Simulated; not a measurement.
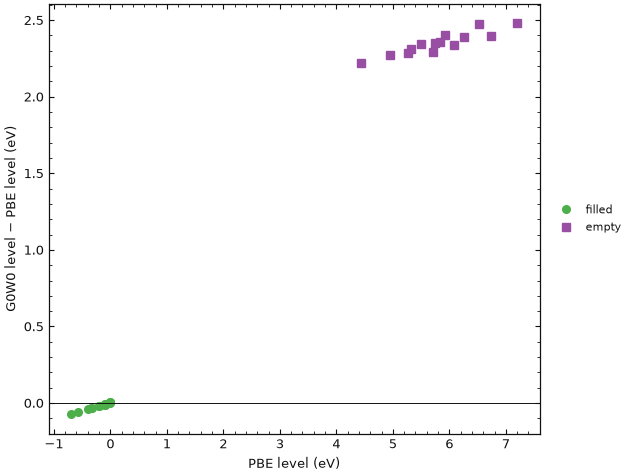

Change of each level from PBE to G0W0 against its PBE energy, both sets counted from their own valence top.

System: CsCl-type CsBr, space group Pm-3m (No. 221), 2 atoms in the cell, relaxed with r2SCAN; cubic a = 4.319 Å. Starting point: PBE, built-in PAW set, no spin polarisation, no spin-orbit coupling, 4×4×4 k mesh, 420 eV cutoff, fixed occupations. Many-body step: G0W0 with empty bands 240, screening cutoff 120 eV and frequency treatment contour deformation.

Question: By how much does the gap open?

Answer: Over the k points that were corrected, the smallest gap goes from 4.44 eV in PBE (direct at Γ to within 0.02 eV) to 6.66 eV in G0W0 (direct at Γ), a change of +2.22 eV (+50 %).

Question: Is the correction a rigid shift of the empty levels?

Answer: Counted from the valence top, the lowest empty level moves by +2.22 eV at Γ, +2.29 eV at M and +2.40 eV at X; over the 7 points that were corrected the shifts run from +2.22 to +2.47 eV: a spread of 0.25 eV on a mean of 2.34 eV, so one scissor shift describes this level only roughly. Only two empty levels a point were corrected, so a higher one could drop under them.

Question: What are the quasiparticle weights at the band edges?

Answer: The quasiparticle weight (renormalisation factor) lies between 0.79 and 0.85 for the top filled and first empty levels.

```csv
k point,PBE direct gap (eV),G0W0 direct gap (eV)
Γ,4.44,6.66
M,5.26,7.55
X,6.12,8.54
```

Spin-orbit coupling is left out, which matters for Cs and Br. The k mesh is thin for GW. Bands, cutoffs and mesh are finite, so these values aren't at the basis limit.

Cost: the run behind this (2 atoms in its input) took 36 s of wall time on 2 threads of Arm Neoverse V1, with a peak memory of 0.47 GiB. Command: `dft run input.yaml --threads 2 --pin off --max-ram 2211MiB --backend cpu --events-out ev --progress --plain --runs-dir out`. The host was shared with other jobs. The program was a development build.
